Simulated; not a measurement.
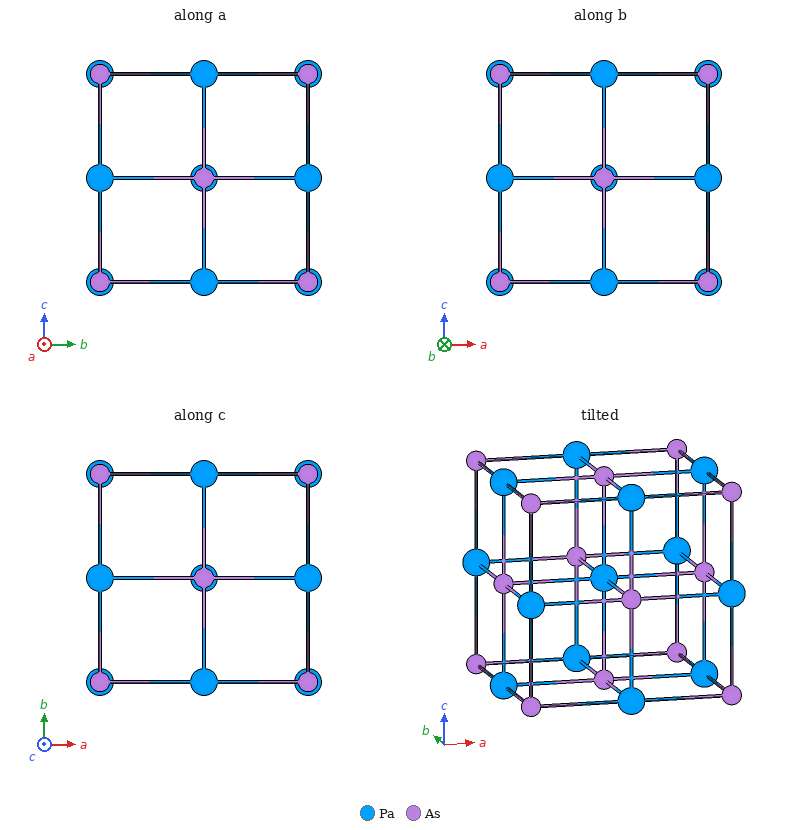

A ball-and-stick rendering, viewed along the a axis, along the b axis, along the c axis and slightly off an axis. The conventional unit cell is outlined; an atom on or near a face, edge or corner is repeated at each equivalent position.

Lattice parameters: a = 6.110 Å, b = 6.110 Å, c = 6.110 Å, α = 90.00°, β = 90.00°, γ = 90.00°.

> Turn the picture into a table of Wyckoff sites.

Space group Fm-3m (No. 225).
| atom | site | x | y | z |
| --- | --- | --- | --- | --- |
| Pa | 4b | 0.5000 | 0.0000 | 0.0000 |
| As | 4a | 0.0000 | 0.0000 | 0.0000 |

The structure comes from a structure type filled with these elements by a generator (whether the compound takes this form wasn't checked). The cell was then strained or its atoms displaced on purpose. A calculation with the program used it as input.

At this level of theory the cell isn't at rest (stretched, at -8 GPa), so its distances can differ from those at equilibrium, the more so the softer the solid.

Time and hardware: the PBE+U single point behind this (2 atoms in its input) took 67 s (wall time) on 2 threads (processor not recorded). The program was a development build.
